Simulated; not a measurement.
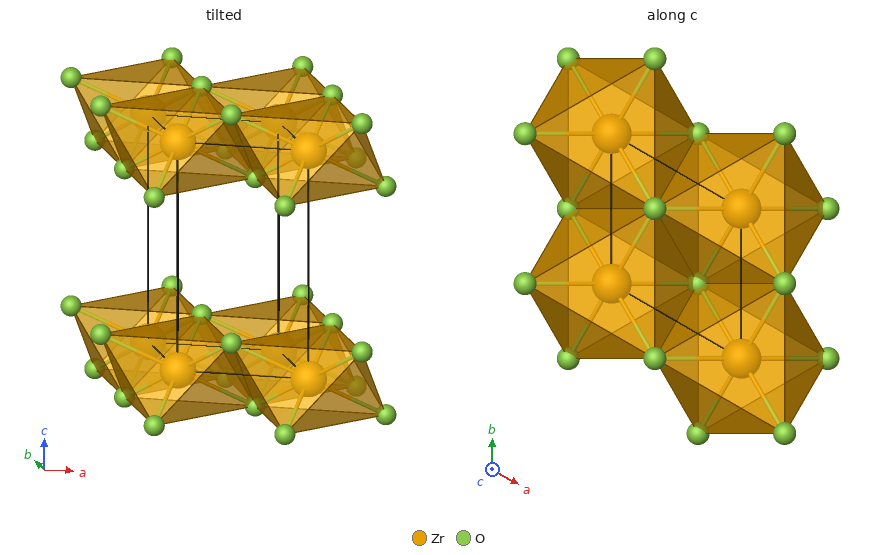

Polyhedral drawing of the structure, looking slightly off an axis and along the c axis. The lines enclose the conventional unit cell; boundary atoms appear with their images. A few atoms beyond the faces are included.

ZrO2, cadmium iodide (CdI₂, 1T) type, space group P-3m1 (No. 164), a = 3.276 Å, b = 3.276 Å, c = 5.590 Å, α = 90.00°, β = 90.00°, γ = 120.00°. Its origin is a structure type filled with these elements by a generator (whether the compound takes this form wasn't checked). Earlier steps of the study may have refined or changed the cell and positions. It was run through an electronic-structure code as a DFT input.

This one geometry was computed with an electronic-structure code (DFT, plane waves, PAW) at six levels of theory: PBE with spin-orbit coupling, PBE, LDA, r2SCAN, PBEsol and HSE06.

Which level gives the highest pressure at this volume, and what does that say about its equilibrium volume?

Highest: PBE with spin-orbit coupling (0.0 GPa) and PBE (0.0 GPa), which points to the largest equilibrium volume. Lowest, with the smallest volume: LDA (-7.0 GPa). Levels within 0.5 GPa of each other can't be told apart.

How does the band gap change with the level of theory?

LDA: a gap of 4.20 eV on the k-mesh; PBEsol: a gap of 4.27 eV on the k-mesh; PBE: a gap of 4.30 eV, indirect; PBE with spin-orbit coupling: a gap of 4.30 eV on the k-mesh; r2SCAN: a gap of 4.81 eV on the k-mesh; HSE06: a gap of 5.94 eV on the k-mesh.

Collect the results in a table.

| level | cutoff (eV) | k-mesh of the run's cell | gap (eV) | pressure (GPa) |
| --- | --- | --- | --- | --- |
| PBE with spin-orbit coupling | 420 | 12×12×6 | 4.30 | 0.0 |
| PBE | 420 | 12×12×6 | 4.30 | 0.0 |
| LDA | 420 | 12×12×6 | 4.20 | -7.0 |
| r2SCAN | 500 | 12×12×6 | 4.81 | -2.1 |
| PBEsol | 420 | 12×12×6 | 4.27 | -3.8 |
| HSE06 | 420 | 6×6×4 | 5.94 | -3.7 |

Gaps are taken on the k-mesh, the band path or extra points of each run.

Wall time of the runs with 3 atoms in the input: LDA single point, 3.1 s; PBEsol single point, 3.3 s; r2SCAN single point, 8.6 s; PBE single point, 22 s; PBE single point with spin-orbit coupling, 23 s; HSE06 single point, 28 s. They ran on 2 threads of Arm Neoverse V1. Launch command: `dft run input.yaml --threads 2 --pin off --max-ram 2662MiB --backend cpu --events-out ev --progress --plain --runs-dir out`. The times give a sense of scale, and aren't a controlled comparison. The hosts were shared with other jobs. The program was a development build.
